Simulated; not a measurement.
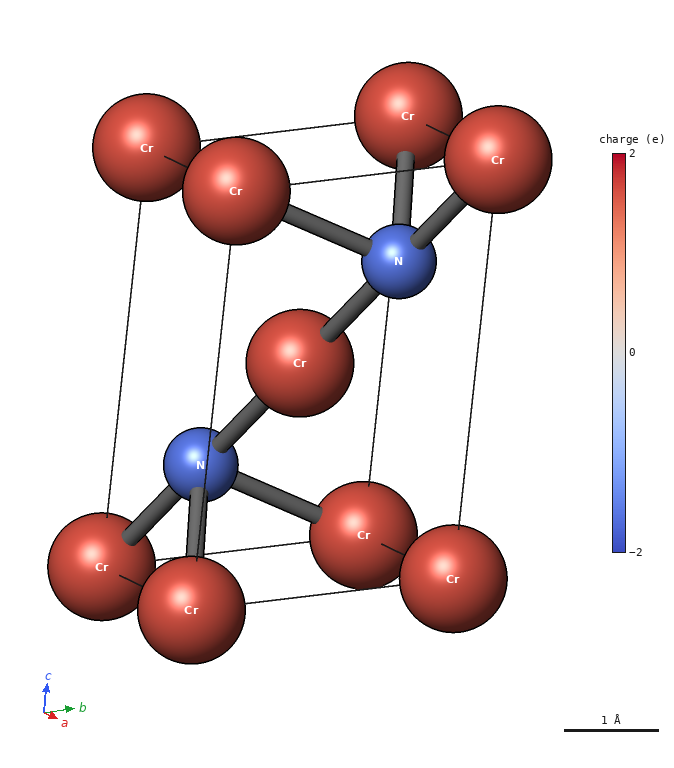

We look at a ball-and-stick model of the crystal slightly off an axis. Thin lines show the cell (the run's own, in a reduced setting), with boundary atoms drawn in all their periodic places. The atoms of this CrN cell are coloured by their Bader charge.

Results below were computed with an electronic-structure code, DFT, PAW plane waves, r2SCAN; the settings were an energy cutoff of 500 eV, k-points about 0.37 Å⁻¹ apart, Fermi-Dirac smearing of 0.033 eV, collinear spins. The state is antiferromagnetic. The pressure of the cell is 20 GPa.

**Summarise the charge transfer.**

Most positive: Cr; most negative: N. Charges: about Cr +1.6 e; N -1.6 e.

The picture shows a generated cell, made by putting these elements into a known structure type (the compound may or may not exist in this form); the geometry isn't optimised. An electronic-structure calculation with the program was run on it.

At this level of theory the cell isn't at rest (compressed, at 20 GPa), so its distances can differ from those at equilibrium, the more so the softer the solid, and its magnetic state may change on relaxation.

Run time: the run behind this (4 atoms in its input) took 4.3 min (wall time) on one thread (processor not recorded). The program was a development build.
